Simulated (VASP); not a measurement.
```xyz
2
Lattice="3.3003 0.0000 0.0000 -1.6501 2.8581 0.0000 0.0000 0.0000 2.9986" Properties=species:S:1:pos:R:3 pbc="T T T"
Ca    1.6502    0.9527    0.0000
O     0.0000    1.9054    1.4993
```

Space group P-6m2; a cell that goes back to a database of computed crystals (as listed there, or changed since), not necessarily the ambient phase; a generated structure, not necessarily the stable one.

Method: VASP, Kohn-Sham DFT of a periodic cell, PBE, VASP PAW PBE potentials, recommended.

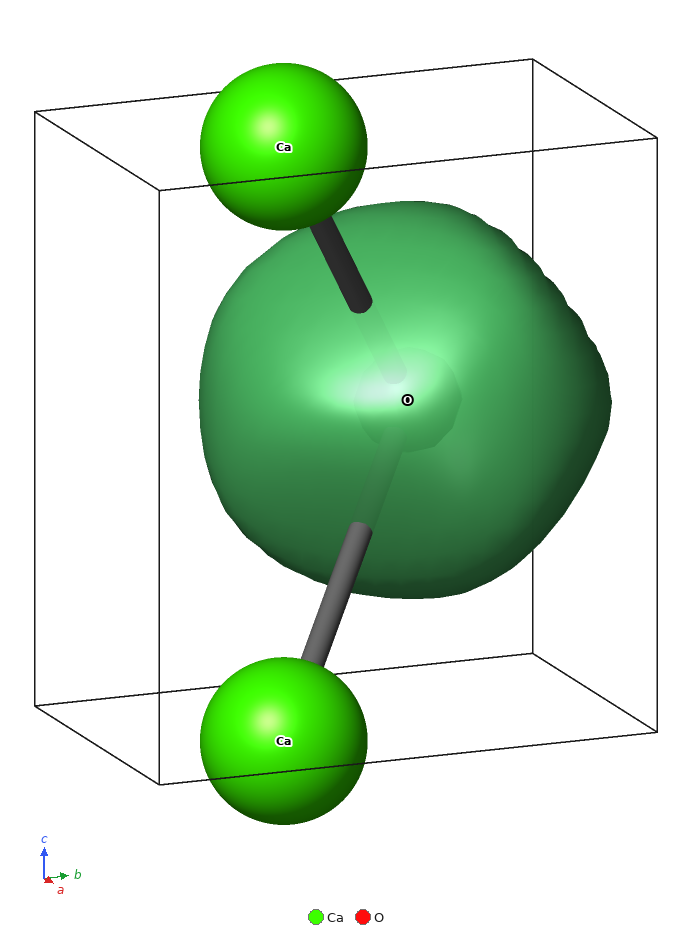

CaO. Isosurface of the ELF at 0.6 (green), seen slightly off an axis. Core shells and regions of very low density are left out. Sticks mark near contacts.

In a PAW calculation such maps are meaningful between the atoms, not at the nuclei.

What do the ELF domains correspond to?

Answer. The ELF exceeds this value in one region wrapped around O (its valence shell), counted in one cell of 2 atoms. Regions shared between cells count once. Along the contacts the grid gives the following. Ca–O (2.42 Å): the ELF is about 0.10 at the midpoint: an ionic contact with no shared pair.

Does the calculation give a band gap?

Answer. It is gapped, with a Kohn–Sham gap of 3.3 eV on the k-point mesh, an upper bound to the gap of this method.

The PBE single point behind this (2 atoms in its input) needed 8.3 s (wall time) on one MPI rank of Intel Xeon 6975P-C (Granite Rapids). Command: `mpirun -np 1 vasp_std > vasp.out`. The host was shared with other jobs.
